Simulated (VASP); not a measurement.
The VASP input:

INCAR:
```
SYSTEM = BeTe
PREC = Accurate
ENCUT = 520
EDIFF = 1E-7
ISMEAR = 0
SIGMA = 0.02
LREAL = .False.
LASPH = .True.
NELM = 60
ALGO = Normal
ISIF = 2
LWAVE = .False.
LCHARG = .False.
GGA = PS
NBANDS = 11
```

KPOINTS:
```
regular mesh
0
Gamma
  10 10 10
  0 0 0
```

POSCAR:
```
BeTe                                    
1.0
    0.0000000000      2.8060773577      2.8060773577
    2.8060773577     -0.0000000000      2.8060773577
    2.8060773577      2.8060773577      0.0000000000
  Be              Te            
     1     1
Direct
     0.0000000000000000    0.0000000000000000    0.0000000000000000
     0.2500000000000000    0.2500000000000000    0.2500000000000000
```

KPOINTS_OPT:
```
path GXWKGLUWLK,UX
10
line-mode
reciprocal
 0.0000000000  0.0000000000  0.0000000000  G
 0.5000000000  0.0000000000  0.5000000000  X

 0.5000000000  0.0000000000  0.5000000000  X
 0.5000000000  0.2500000000  0.7500000000  W

 0.5000000000  0.2500000000  0.7500000000  W
 0.3750000000  0.3750000000  0.7500000000  K

 0.3750000000  0.3750000000  0.7500000000  K
 0.0000000000  0.0000000000  0.0000000000  G

 0.0000000000  0.0000000000  0.0000000000  G
 0.5000000000  0.5000000000  0.5000000000  L

 0.5000000000  0.5000000000  0.5000000000  L
 0.6250000000  0.2500000000  0.6250000000  U

 0.6250000000  0.2500000000  0.6250000000  U
 0.5000000000  0.2500000000  0.7500000000  W

 0.5000000000  0.2500000000  0.7500000000  W
 0.5000000000  0.5000000000  0.5000000000  L

 0.5000000000  0.5000000000  0.5000000000  L
 0.3750000000  0.3750000000  0.7500000000  K

 0.6250000000  0.2500000000  0.6250000000  U
 0.5000000000  0.0000000000  0.5000000000  X
```

System: zincblende BeTe, space group F-43m (No. 216), 2 atoms in the primitive cell.

Level of theory: PBEsol, VASP PAW PBE potentials, release 64 (Be, Te), no spin polarisation, no spin-orbit coupling, 10×10×10 k mesh, 520 eV cutoff; code VASP 6.6.1.

Predict the main features of the band structure and density of states. The path is Γ–X–W–K–Γ–L–U–W–L–K|U–X.

A semiconductor. The gap along this path is 1.83 eV and indirect, from the valence-band top at Γ to the conduction-band bottom at X; the smallest direct gap is 3.59 eV, at Γ. Three bands meet at the valence-band top at Γ: it is triply degenerate (spin aside). The top valence band spans 3.3 eV and the lowest conduction band 3.4 eV. The direct gaps are 8.47 eV at W, 3.59 eV at Γ and 4.88 eV at K.

The PAW data sets were made with another functional. Spin-orbit coupling is left out, which matters for Te. LDA, GGA and most meta-GGA functionals understate gaps.

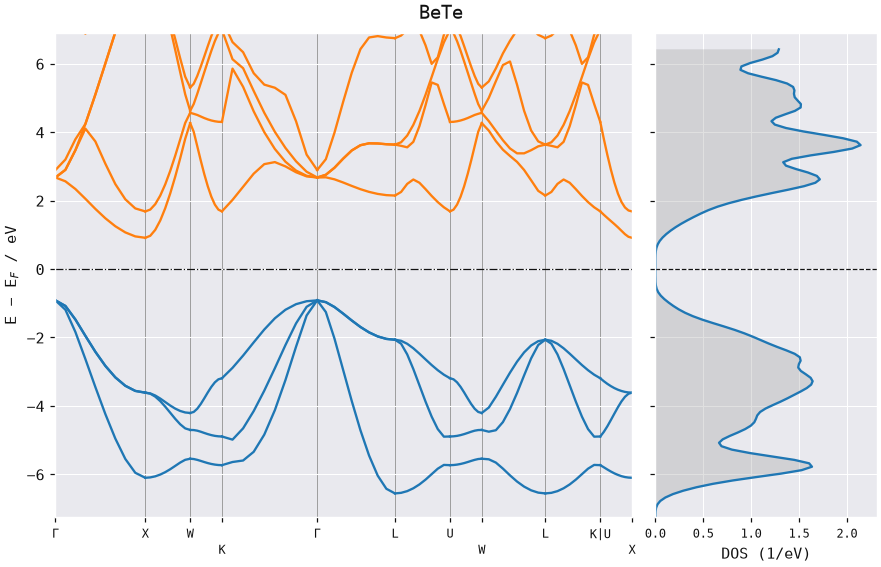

Band structure and density of states. Energies are counted from the Fermi level, put mid-gap where there is a gap. The DOS curve is built from the levels of the k mesh with Gaussians 0.55 eV wide, which also blur the band edges; ripples of that width can come from the mesh.

Cost: the PBEsol band structure behind this (2 atoms in its input) took 29 s on one MPI rank of Intel Xeon Platinum 8488C (Sapphire Rapids). Command: `mpirun -np 1 vasp_std > vasp.out`. The host was shared, so the time is rough.
